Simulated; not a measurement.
# Band-structure calculation of ZrO2 (part 2 of 2)

Continued. System: ZrO2 (Fm-3m, 3 atoms in the cell). Method: DFT, HSE06, plane waves, PAW, no spin polarisation; cutoff 420 eV, 6×6×6 k-mesh, fixed occupations. The structure was built on a prototype by a generator. The geometry comes from this level: r2SCAN (a point of a series of strains). It belongs to a series of runs on one base structure; here: hydrostatic strain -1.0%.

Geometry of the input (Å; fractional positions):
```
0.0000  2.5193  2.5193
2.5193  0.0000  2.5193
2.5193  2.5193  0.0000
Zr 0.0000  0.0000  0.0000
O  0.2500  0.2500  0.2500
O  0.7500  0.7500  0.7500
```

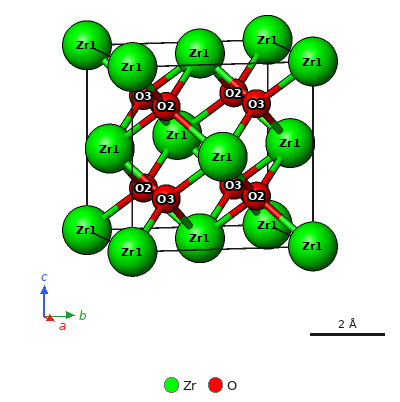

**Figure 1.** The input geometry (ball-and-stick view of the cell 4 times as large as that of the calculation, set on its symmetry axes, seen slightly off an axis; atoms are numbered from 1 in the order of the input).

The program's output, continued
```
SCF iter   1: F=—  HF=-5326.025636 eV  |F-HF|=—  |Δ(HF+E_count)|=         —  Δρ=1.43e-2  dr2=1.01e-1  ethr=2.25e-6  ⟨swp⟩=6.1  Hψ=1294  notcnv=0
preconditioner: auto → none  [insulator: Δε(μ)=5.409 eV  Ē_g=20.129 eV  n_scr=14 (ndim 8)  ℏωp=30.8 eV  f_vac=0.020]
SCF iter   2: F=—  HF=-5325.996379 eV  |F-HF|=—  |Δ(HF+E_count)|=   2.93e-2  Δρ=1.07e-2  dr2=1.85e-2  ethr=2.25e-6  ⟨swp⟩=5.0  Hψ=1167  notcnv=0
SCF iter   3: F=—  HF=-5326.003258 eV  |F-HF|=—  |Δ(HF+E_count)|=   6.88e-3  Δρ=3.88e-3  dr2=3.17e-3  ethr=2.25e-6  ⟨swp⟩=4.0  Hψ=897  notcnv=0
SCF iter   4: F=—  HF=-5326.002105 eV  |F-HF|=—  |Δ(HF+E_count)|=   1.15e-3  Δρ=1.63e-3  dr2=5.74e-4  ethr=2.25e-6  ⟨swp⟩=3.0  Hψ=784  notcnv=0
SCF iter   5: F=—  HF=-5326.001960 eV  |F-HF|=—  |Δ(HF+E_count)|=   1.44e-4  Δρ=2.04e-4  dr2=1.71e-4  ethr=1.69e-6  ⟨swp⟩=3.0  Hψ=618  notcnv=0
SCF iter   6: F=—  HF=-5326.003359 eV  |F-HF|=—  |Δ(HF+E_count)|=   1.40e-3  Δρ=1.40e-3  dr2=5.53e-4  ethr=2.32e-8  ⟨swp⟩=5.0  Hψ=1024  notcnv=0
SCF iter   7: F=-5326.003192 eV  HF=-5326.003189 eV  |F-HF|=2.97e-6  |Δ(HF+E_count)|=   1.70e-4  Δρ=3.38e-5  dr2=4.20e-6  ethr=2.32e-8  ⟨swp⟩=5.0  Hψ=1051  notcnv=0
SCF 2 stopped early in 7 iterations: F = -5326.003192 eV  dr2 = 4.20e-6
  greatest PAW one-centre occupation: 0.993 electrons in one spin orbital (limit 2), on the Zr atom at site 0 (counted from 0), in its partial waves of l = 0
hybrid outer 1: dexx = +1.485e-2 eV, tail = 2.08e-5 eV
Exchange kernel: α = 0.2500, screened, ω = 0.2079 Å⁻¹, Wigner–Seitz truncation, v(0) = 1045.5580 eV·Å³, q-mesh 6×6×6, nearest image of the exchange supercell L = 21.38 Å, pair-density grid 15×15×15, without the augmentation charges, whose exchange is taken in its separable form by FFT convolution over the k-point mesh (sized by the pseudopotential files, 20×20×20 at the most), smooth part of the exact exchange by density-matrix convolution
Frozen-core exchange: fock
SCF iter   1: F=—  HF=-5326.003126 eV  |F-HF|=—  |Δ(HF+E_count)|=         —  Δρ=1.55e-4  dr2=7.18e-6  ethr=4.34e-7  ⟨swp⟩=3.0  Hψ=608  notcnv=0
preconditioner: auto → none  [insulator: Δε(μ)=5.081 eV  Ē_g=19.993 eV  n_scr=14 (ndim 8)  ℏωp=30.8 eV  f_vac=0.027]
SCF iter   2: F=—  HF=-5326.003124 eV  |F-HF|=—  |Δ(HF+E_count)|=   1.97e-6  Δρ=1.78e-5  dr2=1.04e-7  ethr=2.91e-8  ⟨swp⟩=3.0  Hψ=680  notcnv=0
SCF iter   3: F=—  HF=-5326.003125 eV  |F-HF|=—  |Δ(HF+E_count)|=   7.24e-7  Δρ=2.14e-5  dr2=1.54e-7  ethr=1.07e-10  ⟨swp⟩=4.1  Hψ=910  notcnv=0
SCF iter   4: F=-5326.003125 eV  HF=-5326.003125 eV  |F-HF|=1.56e-10  |Δ(HF+E_count)|=   4.73e-8  Δρ=1.38e-6  dr2=1.77e-9  ethr=1.07e-10  ⟨swp⟩=3.8  Hψ=800  notcnv=0
SCF 3 converged in 4 iterations: F = -5326.003125 eV  dr2 = 1.77e-9
  Residual-converged pass: ⟨swp⟩=3.0  Hψ=621  notcnv=0  max |occ|·‖R‖ = 2.4e-6 eV (tolerance 2.4e-6 eV)  dr2=1.77e-9  dr2_onsite=3.75e-11  max |Δocc| = 0.0e0
hybrid outer 2: dexx = +7.978e-7 eV, tail = 7.80e-9 eV, Δε = 1.17e-3 eV (about 2.31e-5 eV left of the loop's levels)
NSCF: frozen V_eff on 7 k-points
hybrid SCF converged: 2 outer / 11 inner (+3 warm-up), last move |dexx| = 7.98e-7 eV, tail = 7.80e-9 eV
Stability not checked: this state was not tested for a lower state beside it, because the functional holds exact exchange (a hybrid, or Hartree-Fock), whose exchange loop this test does not read (fock_operator; see scf.lower_state_search)
Free energy (F): -5326.003125 eV
Frozen-core exchange: fock
Harris-Foulkes:  -5326.003125 eV  (|F-HF|=1.56e-10)
Internal energy: -5326.003125 eV  (E = F + TS)
E sigma→0 (E₀):  -5326.003125 eV
Fermi energy:    11.643354 eV
--- Per-component energies (eV) ---
  E_band       = -96.567995
  E_kinetic    = 692.010135
  E_local      = -1112.761739  (includes V_loc(G=0)·N_el)
  E_nonlocal   = 167.507675
  E_hartree    = 368.942690
  E_xc         = -250.850243
  E_vxc        = -305.454400  (∫ρ·V_xc dr)
  E_exx        = -71.177379  (= α·E_x^exact, valence–valence)
  E_paw        = -3261.953290  (= ΣΔE_a)
  E_vpaw       = -133.405879  (= ΣTr[D̂ρ^β])
  E_aug_tail   = 0.004990  (compensation charges beyond the density's cutoff)
  E_ewald      = -1857.278545
  E_core_change = -0.447419  (= ΣΔE_core)
  E_smearing   = -0.000000  (= −TS)
  E_closure    = 0.000001  (closes the sum)
  Σ components = -5326.003125   (vs F -5326.003125, Δ=9.09e-13)
--- Forces (eV/Å), atoms counted from 1 ---
  atom   1  Zr    -0.00000000     0.00000000    -0.00000000
  atom   2  O     -0.00000000    -0.00000000     0.00000000
  atom   3  O     -0.00000000    -0.00000000     0.00000000
  max |Σ_I F_I| component: 4.63e-18 eV/Å
--- Stress (GPa, compression-positive) ---
        5.067732       0.000000       0.000000
       -0.000000       5.067732       0.000000
        0.000000       0.000000       5.067732
  P = ⅓ Tr σ = 5.0677 GPa (50.677 kbar)
--- Band table (eV; the first three rows and the last of 16) ---
  k-point 0: bands = ["-39.1208", "-15.5225", "-15.5225", "-15.5225", "-8.4094", "-5.5792", "5.8020", "5.8020", "5.8020", "11.0452", "11.0452", "11.0452", "16.7213", "16.7213", "20.0060", "23.3730"]
  k-point 1: bands = ["-39.1055", "-15.7880", "-15.5467", "-15.5467", "-7.9611", "-5.8622", "6.0942", "6.0942", "6.6137", "10.4040", "10.5900", "10.5900", "17.1954", "17.1954", "20.6309", "22.5405"]
  k-point 2: bands = ["-39.0746", "-16.2517", "-15.5946", "-15.5946", "-7.3768", "-6.0393", "6.6867", "6.6867", "8.1495", "9.3602", "9.9758", "9.9758", "17.5663", "17.5663", "19.8081", "22.3977"]
  k-point 15: bands = ["-39.0385", "-16.3579", "-15.9715", "-15.7631", "-6.6535", "-6.1050", "5.7384", "7.2406", "8.5591", "9.4803", "10.1065", "11.4759", "17.6245", "18.2693", "19.6347", "20.3085"]
```

File bands.tsv
```
# k_distance	band_0	band_1	band_2	band_3	band_4	band_5	band_6	band_7	band_8	band_9	band_10	band_11	band_12	band_13	band_14	band_15
# fermi_ev = 11.643354
# lock_threshold_ev = 1e-6
# [0, 0, 0] at k_distance = 0.000000
# [0.5, 0, 0.5] at k_distance = 1.247027
# [0.625, 0.25, 0.625] at k_distance = 1.687917
# [0.375, 0.375, 0.75] at k_distance = 2.451562
# [0.5, 0.5, 0.5] at k_distance = 3.215207
# [0.5, 0.25, 0.75] at k_distance = 4.096988
# [0, 0.5, 0.5] at k_distance = 5.491206
# levels_relative_to = fermi_ev
# free_energy_ev = -5326.003125
# largest_residual_norms_ev = 1.272e-4 2.864e-4 2.905e-4 2.911e-4 3.622e-4 3.299e-4 1.219e-3 1.854e-3 1.856e-3 1.503e-3 1.357e-3 1.359e-3 9.390e-4 6.194e-4 1.597e-3 1.962e-3
0.000000	-50.764162	-27.165900	-27.165900	-27.165900	-20.052784	-17.222529	-5.841314	-5.841314	-5.841314	-0.598113	-0.598113	-0.598113	5.077933	5.077933	8.362693	11.729606
1.247027	-50.681882	-28.178841	-27.402662	-27.402662	-18.593774	-17.493332	-6.558935	-3.498676	-3.498676	-1.648546	-1.648546	0.000000	5.499950	6.709413	7.808916	9.312260
1.687917	-50.683630	-27.981008	-27.653554	-27.357078	-18.337943	-17.743055	-5.869922	-4.012885	-3.399914	-2.436571	-1.324305	-0.365828	5.761848	6.687398	8.155677	8.702049
2.451562	-50.683630	-27.981008	-27.653554	-27.357078	-18.337943	-17.743055	-5.869922	-4.012885	-3.399914	-2.436571	-1.324305	-0.365828	5.761848	6.687398	8.155677	8.702049
3.215207	-50.702413	-28.102128	-27.261648	-27.261648	-19.013016	-17.445035	-4.677648	-4.677648	-2.797783	-2.744232	-1.832793	-1.832793	5.799382	5.799382	8.094157	10.701701
4.096988	-50.681860	-27.813777	-27.813777	-27.407775	-18.015651	-18.015651	-5.195615	-5.189978	-2.639893	-2.639893	-1.493142	-0.228901	6.227281	6.506254	8.261789	8.261789
5.491206	-50.681882	-28.178841	-27.402662	-27.402662	-18.593774	-17.493332	-6.558935	-3.498676	-3.498676	-1.648546	-1.648546	0.000000	5.499950	6.709413	7.808916	9.312260
```

File rho_z.tsv
```
# z_ang	rho[e/angstrom^3]
# format = dft-planar-average/11
# lattice	0.000000000	2.519266451	2.519266451
# lattice	2.519266451	0.000000000	2.519266451
# lattice	2.519266451	2.519266451	0.000000000
# sites	3
# site	40	0.000000000	0.000000000	0.000000000
# site	8	1.259633225	1.259633225	1.259633225
# site	8	3.778899676	3.778899676	3.778899676
0.000000	9.612485e-1
0.148449	9.719913e-1
0.296898	9.969381e-1
0.445348	1.015537e0
0.593797	1.004640e0
0.742246	9.540271e-1
0.890695	8.679869e-1
1.039144	7.555842e-1
1.187594	6.260199e-1
1.336043	4.936777e-1
1.484492	3.820369e-1
1.632941	3.122681e-1
1.781390	2.896791e-1
1.929840	3.122681e-1
2.078289	3.820369e-1
2.226738	4.936777e-1
2.375187	6.260199e-1
2.523636	7.555842e-1
2.672086	8.679869e-1
2.820535	9.540271e-1
2.968984	1.004640e0
3.117433	1.015537e0
3.265882	9.969381e-1
3.414332	9.719913e-1
```

File v_z.tsv
```
# z_ang	v_es[eV]	v_tot[eV]
# format = dft-planar-average/11
# xc	hse06
# density_cutoff_ev	1680
# datasets	Zr=:simpson_from_first_knot:soft:fock:shift=0	O=:simpson_from_first_knot:soft:fock:shift=0
# lattice	0.000000000	2.519266451	2.519266451
# lattice	2.519266451	0.000000000	2.519266451
# lattice	2.519266451	2.519266451	0.000000000
# sites	3
# site	40	0.000000000	0.000000000	0.000000000
# site	8	1.259633225	1.259633225	1.259633225
# site	8	3.778899676	3.778899676	3.778899676
0.000000	-9.327873e-1	-1.228580e1
0.148449	-1.121121e0	-1.247194e1
0.296898	-1.150073e0	-1.242647e1
0.445348	-5.773154e-1	-1.167612e1
0.593797	5.788459e-1	-1.020143e1
0.742246	2.250074e0	-8.066429e0
0.890695	4.309279e0	-5.477987e0
1.039144	6.542873e0	-2.632591e0
1.187594	8.777638e0	6.130205e-2
1.336043	1.091666e1	2.428497e0
1.484492	1.285072e1	4.700445e0
1.632941	1.445429e1	6.597595e0
1.781390	1.518051e1	7.381734e0
1.929840	1.445429e1	6.597595e0
2.078289	1.285072e1	4.700445e0
2.226738	1.091666e1	2.428497e0
2.375187	8.777638e0	6.130205e-2
2.523636	6.542873e0	-2.632591e0
2.672086	4.309279e0	-5.477987e0
2.820535	2.250074e0	-8.066429e0
2.968984	5.788459e-1	-1.020143e1
3.117433	-5.773154e-1	-1.167612e1
3.265882	-1.150073e0	-1.242647e1
3.414332	-1.121121e0	-1.247194e1
```

Key numbers

```tsv
quantity	value
outcome	converged
space group (tolerance 0.01 Å)	Fm-3m (225)
electrons treated	24
free energy	−5326.0031 eV
Fermi energy	11.643 eV
gap on the k-point mesh	5.08 eV
pressure	5.07 GPa
largest force (length of the vector)	under 0.001 eV/Å
hardware	4 threads of AMD EPYC (Zen 5), 64 GiB of memory available, shared host
wall time	9.8 s (CPU time 35 s)
peak memory	1.2 GiB
```

Remarks

Warnings of the run: the exchange loop's threshold is looser than advised for the stress; the SCF threshold is looser than advised for the printed stress. The cell is under a pressure of 5.1 GPa at this level, so it is not at its equilibrium volume.
